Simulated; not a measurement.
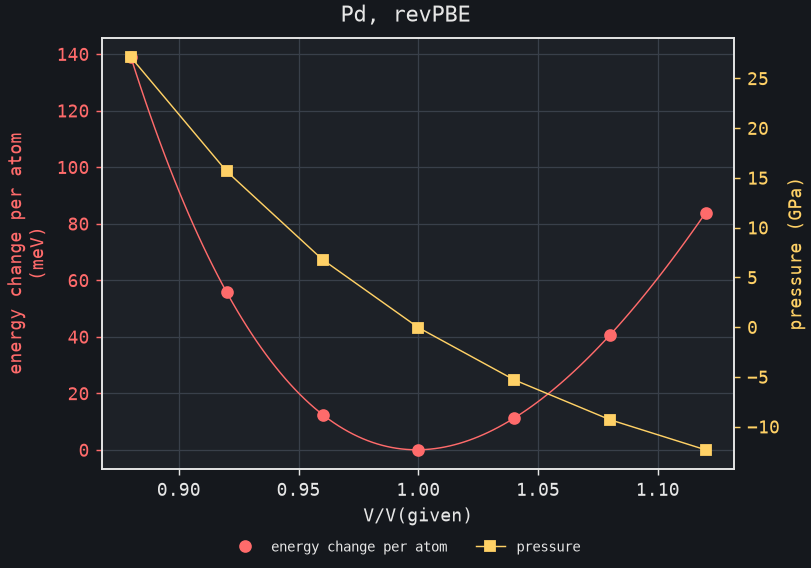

The picture above shows the energy change per atom and pressure against V/V(given) for Pd, space group Im-3m (No. 229).

Structure:
```
Pd
1.0
    -1.58023    1.58023    1.58023
     1.58023   -1.58023    1.58023
     1.58023    1.58023   -1.58023
Pd
1
Direct
  0.00000 0.00000 0.00000
```

Calculation: plane-wave DFT, scalar-relativistic PAW made under PBE with cores redone for the functional, no dispersion; the given relaxed cell is scaled uniformly, energy at zero smearing counts from the unscaled cell, pressure at the given Fermi-Dirac smearing is positive in compression. Level: revPBE, spin-polarised. The state reached is without moments.

```tsv
setting	value
wave cutoff	420 eV
smearing width	0.05 eV
k mesh	16×16×16
```

V(given) is 15.78 Å³/atom.

**How stiff is the solid, and where is its volume at rest?**

A third-order Birch–Murnaghan fit gives V0 = 15.77 Å³/atom, B0 = 150 GPa and B′ = 5.6.

**Read off the course of the pressure.**

It falls from 27.11 GPa at V/V(given) 0.88 to −12.34 GPa at 1.12, and changes sign near 1.00.

Limits of the calculation: search for a lower magnetic state is off.

Time and hardware: 7 timed runs behind this (revPBE equation of state) took 3.4 to 6.2 s of wall time each (median 3.7 s), on 2 threads of Arm Neoverse V1. The hosts were shared, and the program was a development build.
